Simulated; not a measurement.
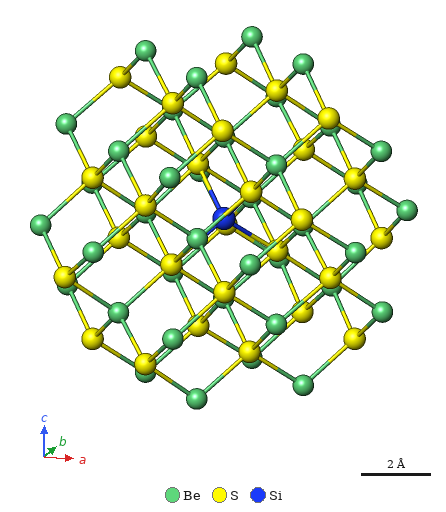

This is the input geometry for a relaxation of a defect cell of composition Be32S32Si. A ball-and-stick model of the atoms within 5.8 Å of the atom that moves most (axes of the cell of the calculation (origin shifted)), seen slightly off an axis.

Theory: DFT, PBEsol, PAW, plane waves.

(plane-wave cutoff 420 eV; k-point mesh 1 × 1 × 1; mesh shifted by (0.25, 0.25, 0.25); no spin polarisation; atoms relaxed in a fixed cell; force threshold 0.03 eV/Å; at most 80 steps)

```xyz
65
Lattice="9.6760 0.0000 0.0000 0.0000 9.6760 0.0000 0.0000 0.0000 9.6760" Properties=species:S:1:pos:R:3 pbc="T T T"
Be    0.0038    9.6350    9.6543
Be    0.0121    9.6584    4.8292
Be    9.6613    4.8403    0.0018
Be    0.0196    4.8386    4.8426
Be    4.8047    9.6712    0.0193
Be    4.9036    9.6541    4.8466
Be    4.8400    4.8572    0.0180
Be    4.8155    4.8544    4.8442
Be    2.4102    2.4338    9.6724
Be    2.4047    2.4198    4.8104
Be    2.4361    7.2483    0.0361
Be    2.4434    7.2521    4.8210
Be    7.2521    2.4378    9.6666
Be    7.2656    2.3949    4.8785
Be    7.2904    7.2252    9.6422
Be    7.3145    7.2671    4.8149
Be    2.4169    9.6755    2.3957
Be    2.4322    0.0462    7.2344
Be    2.4269    4.8183    2.4183
Be    2.4248    4.8415    7.2117
Be    7.2424    9.6366    2.4064
Be    7.2754    9.6711    7.2780
Be    7.2718    4.8149    2.4337
Be    7.2559    4.8477    7.2361
Be    9.6694    2.4434    2.4017
Be    0.0127    2.4219    7.2420
Be    0.0128    7.2723    2.4421
Be    9.6510    7.2114    7.2992
Be    4.8178    2.3978    2.4254
Be    4.8232    2.4282    7.2435
Be    4.8685    7.2641    2.4290
Be    4.8327    7.2923    7.2580
S     1.2028    1.2141    1.2218
S     1.1759    1.1805    6.0900
S     1.2382    6.0201    1.2158
S     1.1874    6.0438    6.0519
S     6.0202    1.1832    1.2298
S     6.0537    1.2532    6.0345
S     6.0427    6.0446    1.2187
S     6.0582    6.0307    6.0810
S     3.6598    3.6401    1.2422
S     3.6243    3.6207    6.0588
S     3.6476    8.5129    1.2053
S     3.6637    8.4893    6.0524
S     8.4468    3.6481    1.1906
S     8.4962    3.6625    6.0634
S     8.4794    8.4787    1.2045
S     8.4590    8.4233    6.0598
S     3.6393    1.2121    3.6731
S     3.6515    1.1894    8.4560
S     3.6264    6.0453    3.6075
S     3.6281    6.0056    8.4983
S     8.4618    1.1873    3.6352
S     8.4536    1.1987    8.4347
S     8.4327    6.0442    3.6236
S     8.4488    6.0278    8.4525
S     1.2117    3.5948    3.6238
S     1.2054    3.6103    8.4706
S     1.2012    8.4938    3.6266
S     1.1949    8.4849    8.4840
S     6.0171    3.6427    3.6307
S     6.0580    3.6641    8.4490
S     6.0070    8.4689    3.6147
S     6.0478    8.4760    8.5046
Si    4.8275    4.8386    7.2435
```

What does the optimiser find from here?

After 18 accepted moves (20 points after the start) the energy has fallen by 5.256 eV per cell of the calculation. Largest force component: 2.4 eV/Å at the start, 0.015 eV/Å at the end. The line search rejected the trial steps at points 14, 18 of the run, counted from 0. The atom that moves furthest is Si65 (1.56 Å roughly along [0 1 1]). Largest moves by element: Si 1.56 Å, S 1.06 Å, Be 0.50 Å. The cell stays as it was. Among the contacts that change: Be32–S52 2.155 → 3.606 Å, S42–Si65 2.082 → 3.294 Å, S64–Si65 4.039 → 2.877 Å, S62–Si65 2.085 → 3.062 Å. New near contacts form: Be32–Si65 (2.45 → 2.03 Å). Near contacts open: Be32–S52 (2.16 → 3.61 Å), Be7–S52 (2.05 → 2.81 Å), S40–Si65 (2.07 → 2.80 Å), S42–Si65 (2.08 → 3.29 Å). Among the angles between lasting bonds that change: Be11–S52–Si65 177.7° → 105.9°, Be11–S52–Be20 110.7° → 136.4°, S35–Be11–S52 107.7° → 82.9°. Cost: 96 s on 8 threads of Intel(R) Xeon(R) Platinum 8259CL CPU @ 2.50GHz, peak memory 1.5 GiB.

Step by step:

```json
{"step": "0", "E − E(0), meV/atom": "0.00", "largest force component, eV/Å": "2.3980", "note": ""}
{"step": "1", "E − E(0), meV/atom": "-34.58", "largest force component, eV/Å": "1.6320", "note": ""}
{"step": "2", "E − E(0), meV/atom": "-52.65", "largest force component, eV/Å": "0.9209", "note": ""}
{"step": "3", "E − E(0), meV/atom": "-56.72", "largest force component, eV/Å": "0.4661", "note": ""}
{"step": "4", "E − E(0), meV/atom": "-60.32", "largest force component, eV/Å": "0.5456", "note": ""}
{"step": "5", "E − E(0), meV/atom": "-65.17", "largest force component, eV/Å": "0.7863", "note": ""}
{"step": "6", "E − E(0), meV/atom": "-69.21", "largest force component, eV/Å": "0.8399", "note": ""}
{"step": "7", "E − E(0), meV/atom": "-72.61", "largest force component, eV/Å": "0.8253", "note": ""}
{"step": "8", "E − E(0), meV/atom": "-75.93", "largest force component, eV/Å": "0.5259", "note": ""}
{"step": "9", "E − E(0), meV/atom": "-76.84", "largest force component, eV/Å": "0.3681", "note": ""}
{"step": "10", "E − E(0), meV/atom": "-77.77", "largest force component, eV/Å": "0.4309", "note": ""}
{"step": "11", "E − E(0), meV/atom": "-78.44", "largest force component, eV/Å": "0.3859", "note": ""}
{"step": "12", "E − E(0), meV/atom": "-79.37", "largest force component, eV/Å": "0.3231", "note": ""}
{"step": "13", "E − E(0), meV/atom": "-79.88", "largest force component, eV/Å": "0.1797", "note": ""}
{"step": "14", "E − E(0), meV/atom": "-79.56", "largest force component, eV/Å": "0.4872", "note": "rejected"}
{"step": "15", "E − E(0), meV/atom": "-80.18", "largest force component, eV/Å": "0.2603", "note": ""}
{"step": "16", "E − E(0), meV/atom": "-80.58", "largest force component, eV/Å": "0.1025", "note": ""}
{"step": "17", "E − E(0), meV/atom": "-80.64", "largest force component, eV/Å": "0.1764", "note": ""}
{"step": "18", "E − E(0), meV/atom": "-80.31", "largest force component, eV/Å": "0.3856", "note": "rejected"}
{"step": "19", "E − E(0), meV/atom": "-80.85", "largest force component, eV/Å": "0.0692", "note": ""}
{"step": "20", "E − E(0), meV/atom": "-80.86", "largest force component, eV/Å": "0.0152", "note": ""}
```

After the run, drawn alike:

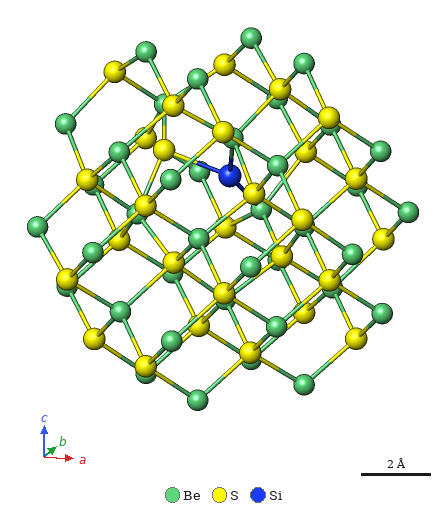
